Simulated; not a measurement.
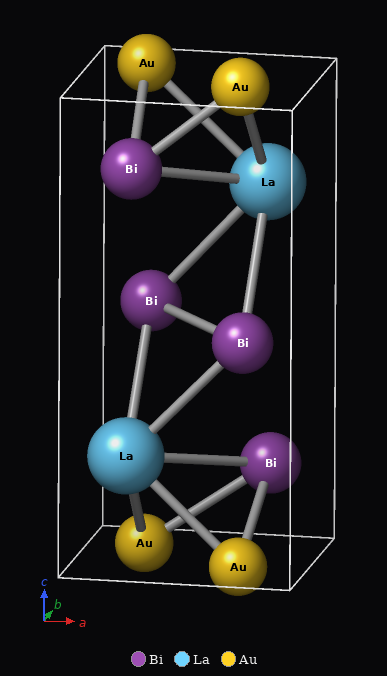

An orthographic ball-and-stick view of the structure, slightly off an axis. Atoms at the boundary of the simulation cell (the box) are drawn once for each face, edge or corner they touch.

```xyz
8
Lattice="4.6376 -0.0189 -0.0213 -0.0189 4.5934 0.0569 -0.0458 0.1223 9.6123" Properties=species:S:1:pos:R:3 pbc="T T T"
Bi    1.1621    1.2443    8.0025
Bi    3.5439    3.5066    1.7270
La    3.4392    3.5536    7.3616
La    1.1019    1.1998    2.2440
Bi    3.4202    1.1917    4.6261
Bi    1.1334    3.5035    4.8692
Au    3.3725    1.1361    0.1432
Au    0.9752    3.6699    9.5970
```

Theory: DFT, PAW plane waves, BLYP. Numerical settings: a kinetic-energy cutoff of 420 eV, the zone sampled with 4×4×2 points, Fermi-Dirac smearing of 0.026 eV, no spin polarisation. The pressure of the cell is 17 GPa.

**What net charge does each kind of atom have (Bader)?**

La +1.33 e; Bi -0.49 to -0.04 e; Au -0.76 e.

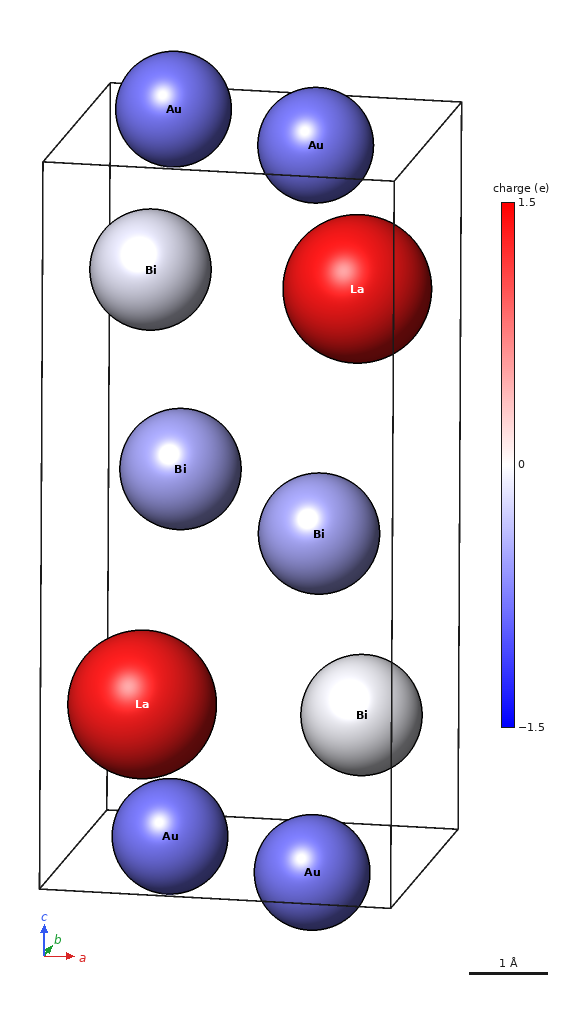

The atoms coloured by those charges.

The structure is a known structure type with the cell strained and the atoms shaken on purpose; no relaxation was done. A calculation with the program used it as input.

At this level of theory the cell isn't at rest (compressed, at 17 GPa and force components up to 2.2 eV/Å), so its distances can differ from those at equilibrium, the more so the softer the solid.

The run behind this (8 atoms in its input) took 84 s of wall time on 2 threads (processor not recorded). Launch command: `dft run input.yaml --threads 2 --pin off --max-ram 2560MiB --backend cpu --events-out ev --progress --plain --runs-dir out`. The program was a development build.
